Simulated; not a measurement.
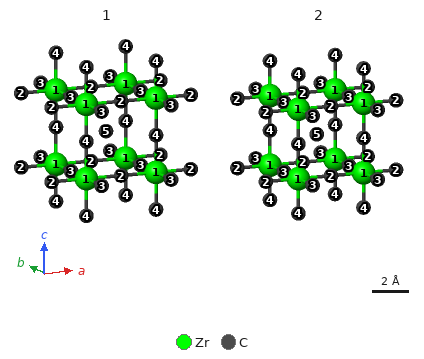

Two geometries of a crystal of ZrC$_{4}$ (a generated structure, set up in Pm-3m) (coarse preliminary run), drawn at one scale. One is the start of a relaxation, the other its converged end. A ball-and-stick model of the cell of the calculation, seen slightly off an axis.

Method: DFT PBE, scalar-relativistic, plane waves, PAW. (plane-wave cutoff 420 eV; k-point mesh 4 × 4 × 4; occupations gaussian; smearing width 0.1 eV; no spin polarisation; cell and atoms relaxed; force threshold 0.04 eV/Å; at most 70 steps)

Which geometry has the lower energy?

Structure 1 is the relaxed one. After 4 accepted moves (6 points after the start) the energy has fallen by 203 meV per atom. All forces vanish by symmetry, so only the cell relaxes. Pressure: 24.61 GPa at the start and 0.05 GPa at the end. The SCF was repeated twice at an unchanged geometry on a basis and grid sized afresh for the cell, which shifted the energy by 11.0 meV per atom at most. No atom moves by more than 0.005 Å relative to the cell. Cell: a = b = c 4.056 → 4.337 Å (+6.9 %). Volume +22.2 %. Near-neighbour distances that change, for instance: Zr1–C2 2.028 → 2.169 Å. The space group stays Pm-3m (No. 221).

Limits of the set-up: the k-point mesh may be coarse for a cell with partly filled bands.

Run time: the PBE cell relaxation behind this (5 atoms in its input) took 6.4 s of wall time on one thread of Arm Neoverse V2, with a peak memory of 0.31 GiB. The command was `dft run input.yaml --threads 1 --pin off --max-ram 2560MiB --backend cpu --events-out ev --progress --plain --runs-dir out`. The host was shared with other jobs. The program was a development build.
